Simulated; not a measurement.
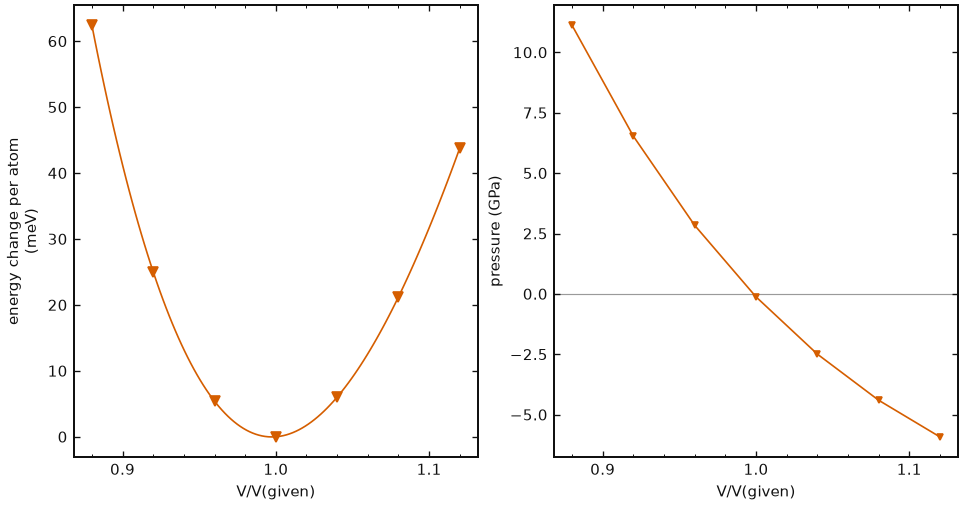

The plot gives the computed energy change per atom and pressure against V/V(given) for Al, space group Im-3m (No. 229).

Cell as given: a = 2.821 Å, b = 2.821 Å, c = 2.821 Å, α = 109.47°, β = 109.47°, γ = 109.47°; 1 atom.

Computed with an electronic-structure code: plane-wave DFT, scalar-relativistic PAW made under PBE with cores redone for the functional, no dispersion; the given relaxed cell is scaled uniformly, energy at zero smearing counts from the unscaled cell, pressure at the given Fermi-Dirac smearing is positive in compression. Level: RPBE, no spin polarisation.

wave cutoff 420 eV; smearing width 0.1 eV; k mesh 15×15×15.

V(given) is 17.27 Å³/atom.

What equilibrium volume and bulk modulus follow from the curve?

A third-order Birch–Murnaghan fit gives V0 = 17.23 Å³/atom, B0 = 66.7 GPa and B′ = 4.5.

What does the pressure do across the range?

It falls from 11.12 GPa at V/V(given) 0.88 to −5.92 GPa at 1.12, and changes sign near 1.00.

Timing: 7 timed runs behind this (RPBE equation of state) needed 0.43 to 0.6 s of wall time each (median 0.44 s), on 2 threads (processor not recorded). The program was a development build.
